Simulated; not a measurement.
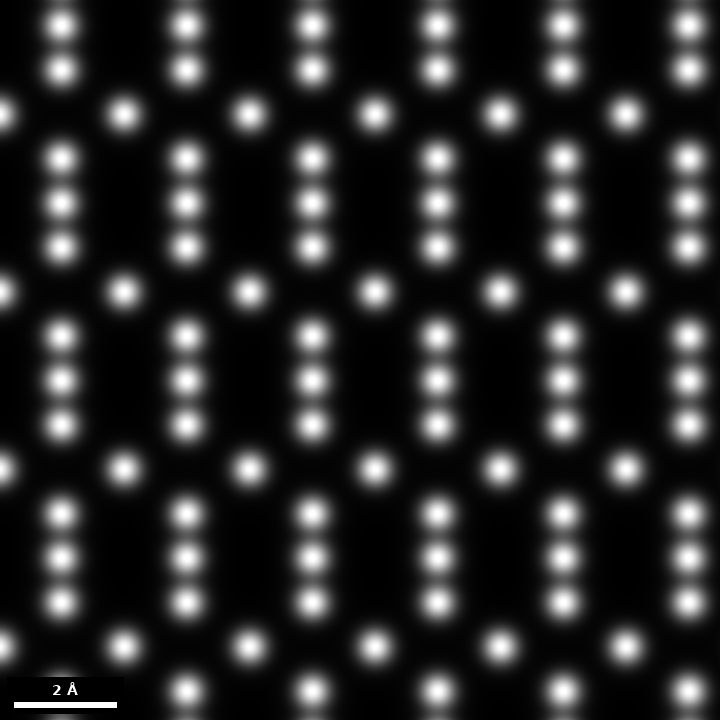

Z-contrast image of Pd (Pm-3n, No. 223) along [110]. Simulation: incoherent imaging, intensity Z^1.7 per atom, probe width 0.53 Å, thin sample. The probe carries 15 % of its weight in a tail 2.5 times as wide. Structure used: coordinates from a relaxation with DFT, LDA (PW92), plane waves (420 eV) with PAW, scalar-relativistic; the starting structure was generated, so it need not be a known form of this composition.

Interpret the image.

The columns repeat on a rectangular net of 2.44 × 3.45 Å (plane group p2mm). All columns are alike (Pd). The shortest distance between visible columns is 0.86 Å in projection. Along the beam the structure repeats every 6.90 Å (by the cell; the image doesn't show it).

Run time: the run behind this (8 atoms in its input) took 56 s of wall time on 2 threads (processor not recorded). The program was a development build.
